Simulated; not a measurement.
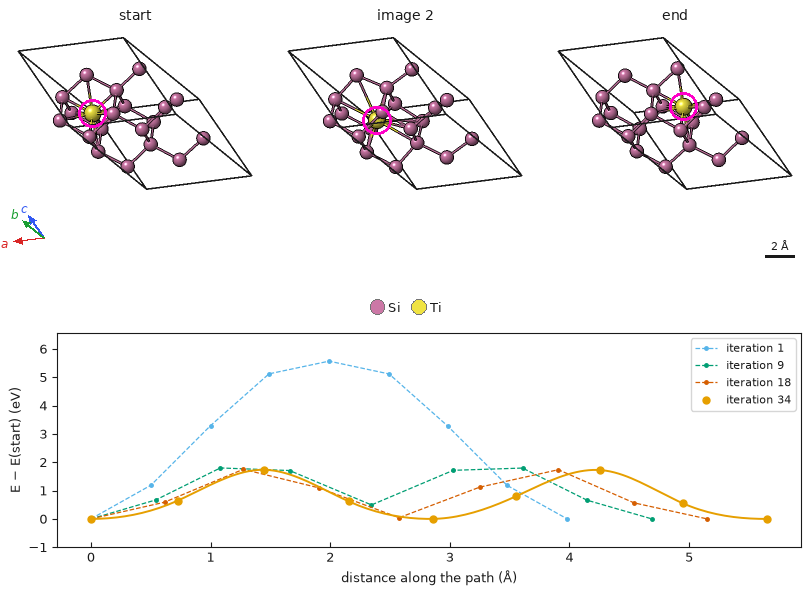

NEB run on Si with an interstitial Ti (17 atoms in the cell). Images are numbered from 0 (start) to 8 (end). The plot follows the band through its iterations. A ball-and-stick model of the reduced simulation cell (origin moved), seen from a free direction. The moving atom is ringed, with any periodic copies. Lengths and directions refer to the drawn axes. Bonds to atoms that aren't drawn are left out.

These are results of DFT PBE-D3(BJ), scalar-relativistic, plane waves, PAW, not measurements. Run with plane-wave cutoff 420 eV; k-point mesh 2 × 2 × 2; Gaussian smearing 0.05 eV; 7 movable images; climbing image; force threshold 0.05 eV/Å; iteration limit 53; optimiser FIRE; starting path by image-dependent pair potential.

Did the band converge, and can the barrier be trusted?

Answer. The run is converged, with reservations. The band converged in 34 iterations. The climbing image converged on the top of the path. A check of its curvatures didn't confirm a first-order saddle. The first iteration put the highest image at 5.57 eV. The two ends have the same energy, and the highest point, image 2, lies 1.73 eV above the start. The profile has 2 maxima (images 2, 6) with a dip at image 4 (0.00 eV), so the process runs in steps.

Limits of the set-up: the k-point mesh may be coarse for a cell with partly filled bands; the periodic images lie only 7.7 Å apart, so the values are limited by the cell's size.

PAW datasets: the set soft_1.

Run time: the PBE-D3(BJ) path search behind this (17 atoms in its input) took 23 min (wall time) on one thread of Intel Xeon 6975P-C (Granite Rapids), with a peak memory of 1.1 GiB. Command: `dft run input.yaml --threads 1 --pin off --max-ram 3072MiB --backend cpu --events-out ev --progress --plain --runs-dir out`. The host was shared with other jobs. The program was a development build.
